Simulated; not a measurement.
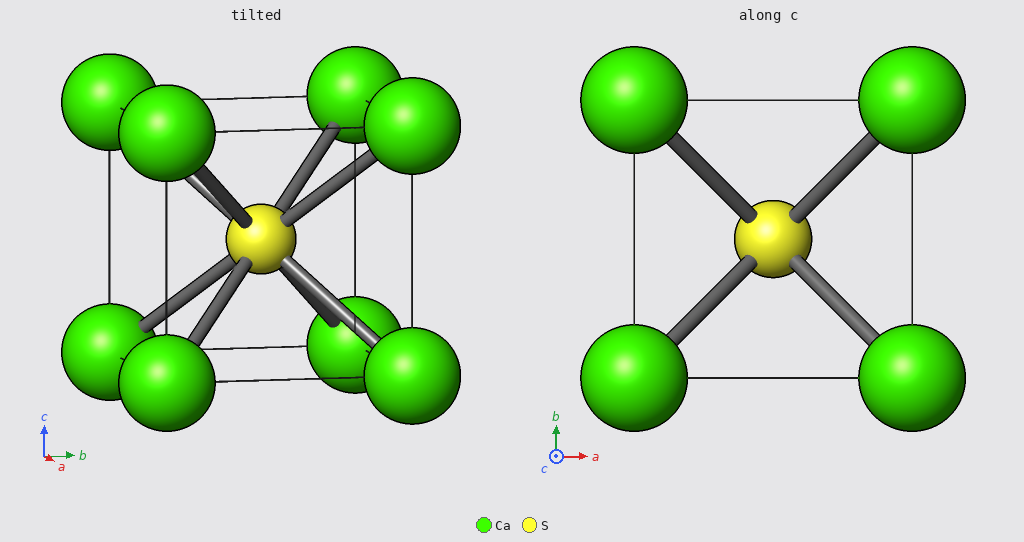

This ball-and-stick model is shown slightly off an axis and along the c axis. Atoms at the boundary of the conventional unit cell (the box) are drawn once for each face, edge or corner they touch.

CaS, caesium chloride (CsCl, B2) type, space group Pm-3m (No. 221), a = 3.489 Å, b = 3.489 Å, c = 3.489 Å, α = 90.00°, β = 90.00°, γ = 90.00°. Provenance: a structure type filled with these elements by a generator (whether the compound takes this form wasn't checked). Earlier steps of the study, as a rule a relaxation of our own, may have changed the cell and positions, so they can lie some per cent off the listed ones. An electronic-structure calculation with the program was run on it.

This one geometry was computed with an electronic-structure code (DFT, plane waves, PAW) at six levels of theory: r2SCAN, PBE with spin-orbit coupling, LDA, PBE, HSE06 and PBEsol.

Which level gives the highest pressure at this volume, and what does that say about its equilibrium volume?

Answer. Highest: PBE with spin-orbit coupling (-0.1 GPa) and PBE (-0.1 GPa), which points to the largest equilibrium volume. Lowest, with the smallest volume: LDA (-5.0 GPa). Levels within 0.5 GPa of each other can't be told apart.

How does the band gap change with the level of theory?

Answer. LDA: a gap of 1.13 eV on the k-mesh; PBEsol: a gap of 1.23 eV on the k-mesh; PBE with spin-orbit coupling: a gap of 1.35 eV on the k-mesh; PBE: a gap of 1.35 eV, direct; r2SCAN: a gap of 1.80 eV on the k-mesh; HSE06: a gap of 2.27 eV on the k-mesh.

Collect the results in a table.

Answer.
| level | cutoff (eV) | k-mesh of the run's cell | gap (eV) | pressure (GPa) |
| --- | --- | --- | --- | --- |
| r2SCAN | 500 | 10×10×10 | 1.80 | -0.7 |
| PBE with spin-orbit coupling | 420 | 10×10×10 | 1.35 | -0.1 |
| LDA | 420 | 10×10×10 | 1.13 | -5.0 |
| PBE | 420 | 10×10×10 | 1.35 | -0.1 |
| HSE06 | 420 | 6×6×6 | 2.27 | -0.7 |
| PBEsol | 420 | 10×10×10 | 1.23 | -2.7 |

Gaps are taken on the k-mesh, the band path or extra points of each run.

Wall times with 2 atoms in the input: LDA single point, 1.1 s; PBEsol single point, 1.1 s; r2SCAN single point, 3 s; PBE single point with spin-orbit coupling, 6.3 s; PBE single point, 6.4 s; HSE06 single point, 15 s. They ran on 2 threads of Arm Neoverse V1. Launch command: `dft run input.yaml --threads 2 --pin off --max-ram 2662MiB --backend cpu --events-out ev --progress --plain --runs-dir out`. Each time covers all that its run computed. The hosts were shared with other jobs. The program was a development build.
